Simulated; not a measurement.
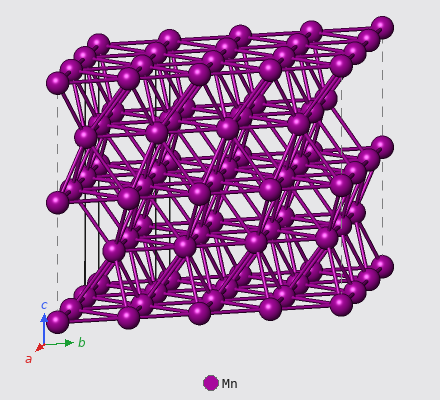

The structure; the drawing may span several cells.

Given this structure, coordinates from a relaxation with DFT, PBEsol, plane waves (420 eV) with PAW, scalar-relativistic; the starting structure was generated, so it need not be a known form of this composition, written in its standard cell:

```
Mn
1.0
     2.45385    0.00000    0.00000
    -1.22692    2.12510    0.00000
     0.00000    0.00000    7.91679
Mn
4
Direct
  0.00000 0.00000 0.00000
  0.00000 0.00000 0.50000
  0.33333 0.66667 0.25000
  0.66667 0.33333 0.75000
```

### Predict the [001] zone-axis pattern (100 kV, kinematic, B = 0.8 Å²).

The spots form a hexagonal net with both shortest vectors at d = 2.13 Å, 60.0° apart. They are 1 -1 0 and 1 0 0. The pattern has symmetry 6mm. No reflection of this zone is absent.

Strongest reflections with d > 0.80 Å, one of each family (|F|² from tabulated Gaussian fits of the electron scattering factors, times a small damping for the curvature of the Ewald sphere):

| hkl | d (Å) | I (strongest = 100) |
| --- | --- | --- |
| 2 -1 0 | 1.227 | 100 |
| 1 0 0 | 2.125 | 23 |
| 2 0 0 | 1.063 | 4 |
| 3 -1 0 | 0.803 | 1 |

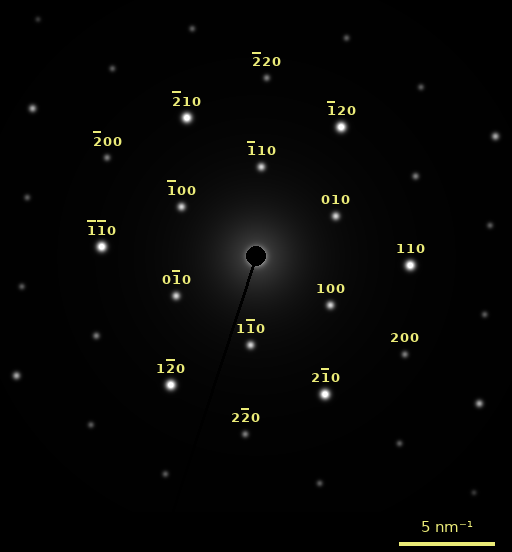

Calculated pattern, seen from the source side with [001] pointing towards the source.

Run time: the PBEsol relaxation behind this (4 atoms in its input) took 1.8 min of wall time on 2 threads (processor not recorded). The program was a development build.
